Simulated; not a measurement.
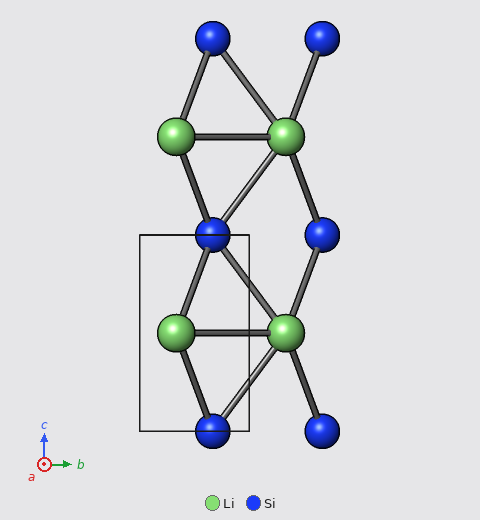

Projection along an edge of the hexagonal mesh, stacking direction c upwards. Every atom sits on one of the three columns of the mesh; call them A, B, C in the order in which they first turn up. The sequence starts with the first layer at or above the cell's origin.

The compound is LiSi, taken as the end point of a relaxation with DFT PBE, scalar-relativistic, plane waves, PAW; the starting structure was generated, so it need not be a known form of this composition.

**Read off the stacking sequence over one period.**

Si(A) – Li(B) (two layers in 4.30 Å).

Heights of the layers:

```json
{"layer": "1", "atoms (column)": "Si(A)", "height (Å)": "0.00", "to next (Å)": "2.15"}
{"layer": "2", "atoms (column)": "Li(B)", "height (Å)": "2.15", "to next (Å)": "2.15"}
```

Time and hardware: the PBE cell relaxation behind this (2 atoms in its input) took 69 s on one thread of AMD EPYC 7R43 (Zen 3), with a peak memory of 0.54 GiB. The host was shared, so the time is rough. The program was a development build.
